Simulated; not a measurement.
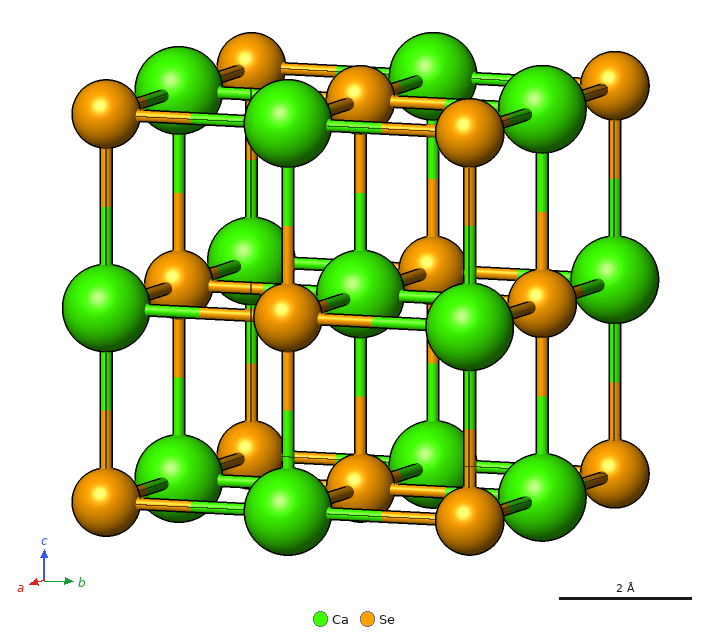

Ball-and-stick drawing of the structure, looking slightly off an axis. The lines enclose the conventional unit cell; boundary atoms appear with their images. Cell: a = 5.96 Å, b = 5.96 Å, c = 5.96 Å, α = 90.00°, β = 90.00°, γ = 90.00°.

Origin of the cell: a structure as deposited in the Crystallography Open Database. Earlier steps of the study, as a rule a relaxation of our own, may have changed the cell and positions, so they can lie some per cent off the listed ones. A calculation with the program used it as input.

### What structure is drawn here?

Formula: CaSe. The symmetry is that of Fm-3m (No. 225), on a face-centred cubic lattice. It adopts the structure known as rock salt (NaCl type). Cell content: 4 Ca, 4 Se, that is 4 formula units. Around each Ca lie six Se in an octahedral arrangement at about 3.0 Å. The neighbours of Se are six Ca in an octahedral arrangement at about 3.0 Å. The bonds build a three-dimensional framework.

All computed values are from the program, DFT LDA, scalar-relativistic, plane waves, PAW. Settings: cutoff 420 eV, k-points about 0.23 Å⁻¹ apart, Gaussian smearing of 0.02 eV, no spin polarisation.

### Predict the gap.

A semiconductor at this level, with a gap of 1.93 eV, indirect.

### List the Bader charges.

Ca +1.41 e; Se -1.41 e.

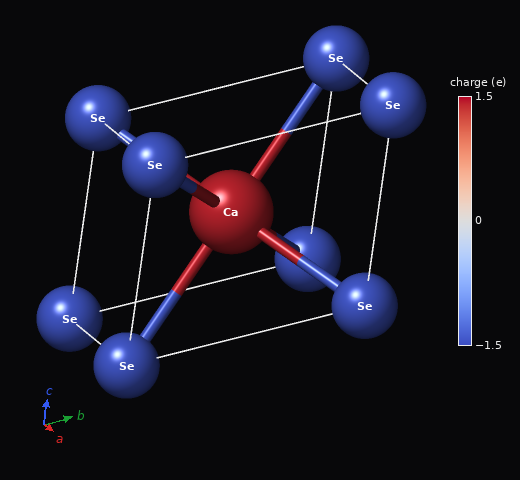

The atoms coloured by those charges. The run's cell of 2 atoms is drawn, so axes and origin can differ from the first picture.

### Is this the optimised geometry for these settings?

No. All forces vanish to within 0.01 eV/Å. The pressure is -4.1 GPa, so the cell would contract.

Timing: the LDA single point behind this (2 atoms in its input) took 33 s of wall time on one thread of Intel Xeon at 2.5 GHz (Skylake/Cascade Lake), with a peak memory of 0.34 GiB. Command: `dft run input.yaml --threads 1 --pin off --max-ram 2560MiB --backend cpu --events-out ev --progress --plain --runs-dir out`. The host was shared, and the program was a development build.
